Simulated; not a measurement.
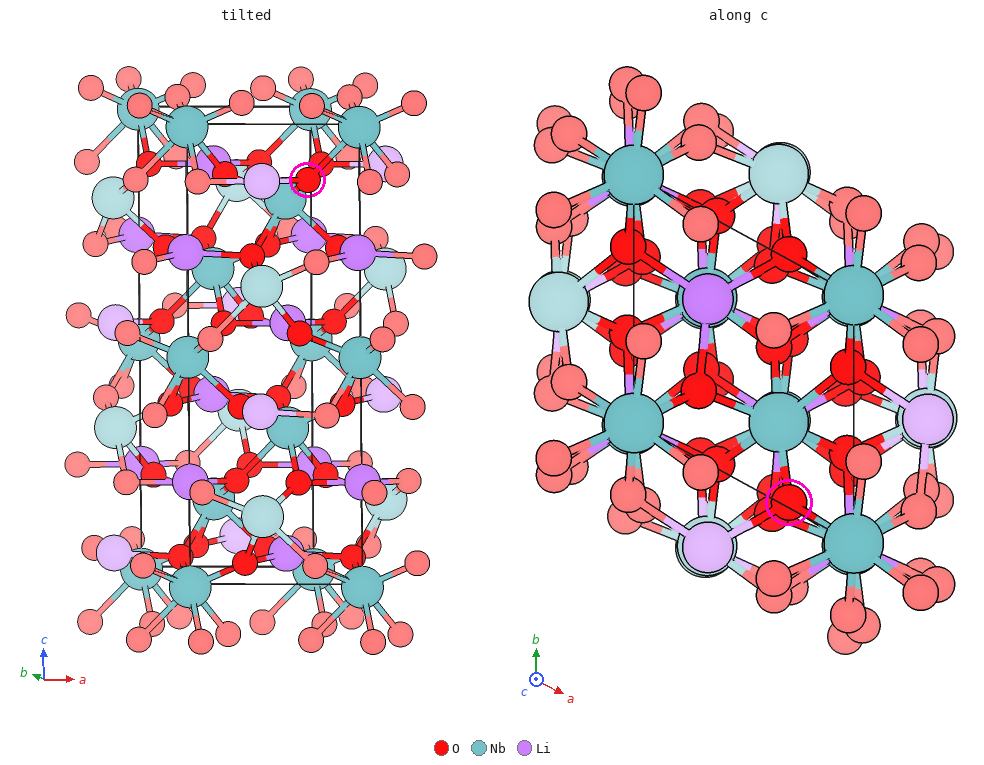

The structure above is drawn in ball-and-stick style and viewed slightly off an axis and along the c axis. The drawn cell (a repeat of the simulation cell) is outlined; an atom on or near a face, edge or corner is repeated at each equivalent position. Bonded atoms from the next cells complete the picture, in fainter colours.

Cell parameters: a = 5.32 Å, b = 5.27 Å, c = 13.93 Å, α = 88.54°, β = 89.51°, γ = 118.66°.

The composition is LiNbO3.

What is the coordination of Nb?

Six O at about 1.8 to 2.3 Å.

Which atom does the ring mark, and what are its neighbours?

It is an oxygen atom, bonded to two Nb and one Li (about 1.8 to 2.3 Å to Nb, 2.0 Å to Li).

To which atoms is each Li bonded?

Three O in a trigonal planar arrangement at about 1.9 to 2.0 Å.

Describe the bonded network.

The bonds build a three-dimensional framework.

The structure is a known structure type with the cell strained and the atoms shaken on purpose; no relaxation was done. It was the input of a calculation with the program.

At this level of theory the cell isn't at rest (stretched, at -16 GPa and force components up to 2.9 eV/Å), so its distances can differ from those at equilibrium, the more so the softer the solid.

The run behind this (10 atoms in its input) took 43 s of wall time on 2 threads (processor not recorded). The program was a development build.
